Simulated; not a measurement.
# LaSe: the cost of one run

Method: DFT LDA, scalar-relativistic, plane waves, PAW.

### 1 The system as given

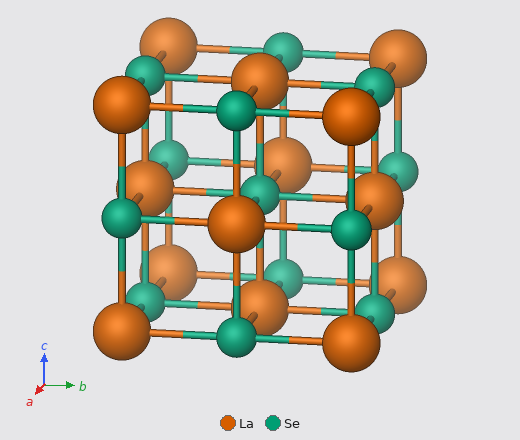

The starting structure, seen slightly off an axis (lanthanum orange, selenium teal). Atoms on the faces are drawn again on the opposite ones. The cell drawn here is the conventional one.

As a file:

```xyz
2
Lattice="0.0000 3.0350 3.0350 3.0350 0.0000 3.0350 3.0350 3.0350 0.0000" Properties=species:S:1:pos:R:3 pbc="T T T"
La    0.0000    0.0000    0.0000
Se    3.0350    3.0350    3.0350
```

### 2 Relaxing cell and atoms: LaSe, no spin

input.yaml

```yaml
crystal:
  lattice:
    - [0.0, 3.035, 3.035]
    - [3.035, 0.0, 3.035]
    - [3.035, 3.035, 0.0]
  atoms:
    - { symbol: La, position: [0.0, 0.0, 0.0] }
    - { symbol: Se, position: [0.5, 0.5, 0.5] }
scf:
  occupations: { method: gaussian, width: 0.2 }
output:
  forces: true
  stress: true
  eigenvalues: true
  write_density: true
  write_potential: true
  elf: true
  volumetric_format: npy
hamiltonian:
  xc: lda
relax:
  f_tol: 0.005
  max_steps: 60
  cell: { stress_tol: 0.03 }
basis:
  ecutwfc: 300
kpoints:
  mp_grid: { grid: [4, 4, 4] }
```

Launch:

```sh
dft run input.yaml --threads 8 --pin off --max-ram 16384MiB --backend cpu --events-out ev --progress --plain --runs-dir out
```

Q: Estimate wall time and peak memory on 8 threads of Arm Neoverse V1, shared host.

About 2 s, with a peak of 0.34 GiB.
